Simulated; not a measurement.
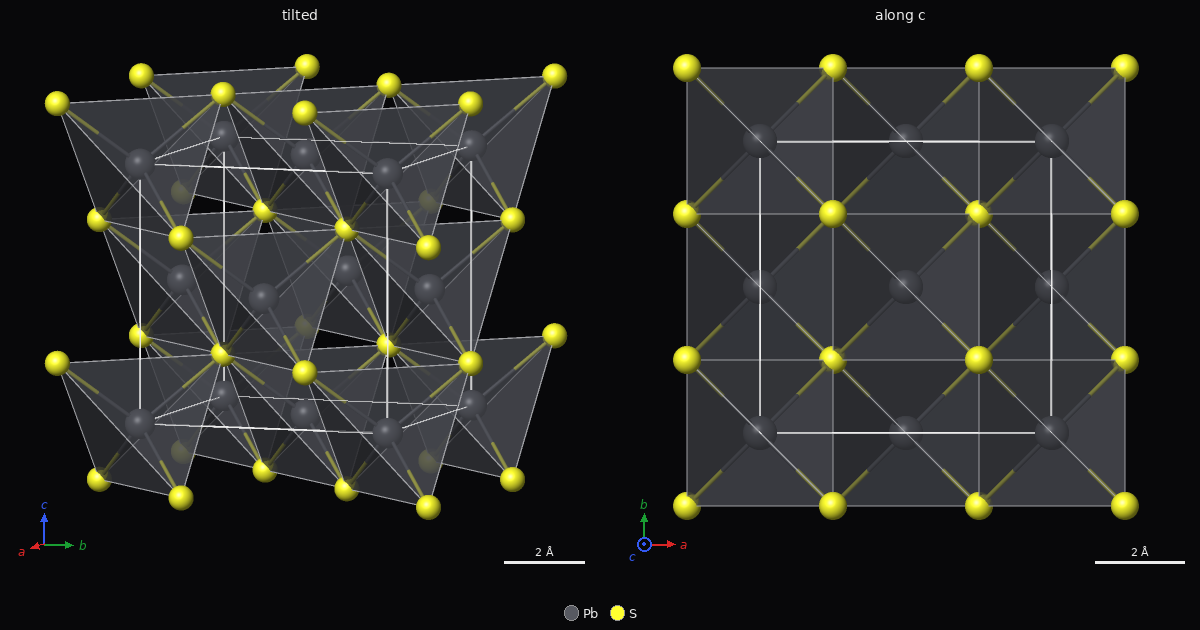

We look at a polyhedral model of the crystal slightly off an axis and along the c axis. The edges of the conventional unit cell are marked. Some atoms of the next cells are drawn as well.

PbS, zinc blende (sphalerite type), space group F-43m (No. 216), a = 6.602 Å, b = 6.602 Å, c = 6.602 Å, α = 90.00°, β = 90.00°, γ = 90.00°. Starting structure: a structure type filled with these elements by a generator (whether the compound takes this form wasn't checked). Earlier steps of the study may have refined or changed the cell and positions. The program was used for an electronic-structure calculation on it.

This one geometry was computed with an electronic-structure code (DFT, plane waves, PAW) at three levels of theory: r2SCAN, HSE06 and PBE. It was relaxed beforehand with r2SCAN.

How does the band gap change with the level of theory?

PBE: a gap of 0.80 eV, indirect; r2SCAN: a gap of 0.95 eV, indirect; HSE06: a gap of 1.29 eV, indirect.

Collect the results in a table.

| level | cutoff (eV) | k-mesh of the run's cell | gap (eV) | pressure (GPa) |
| --- | --- | --- | --- | --- |
| r2SCAN | 500 | 6×6×6 | 0.95 | 0.0 |
| HSE06 | 420 | 4×4×4 | 1.29 | 0.1 |
| PBE | 420 | 6×6×6 | 0.80 | 0.8 |

Gaps are taken on the k-mesh, the band path or extra points of each run.

Wall-clock times with 2 atoms in the input: PBE single point, 5.9 s; r2SCAN single point, 9.7 s; HSE06 single point, 2 min. They ran on 2 threads (processor not recorded). Launch command: `dft run input.yaml --threads 2 --pin off --max-ram 2211MiB --backend cpu --events-out ev --progress --plain --runs-dir out`. Each time covers all that its run computed. The program was a development build.
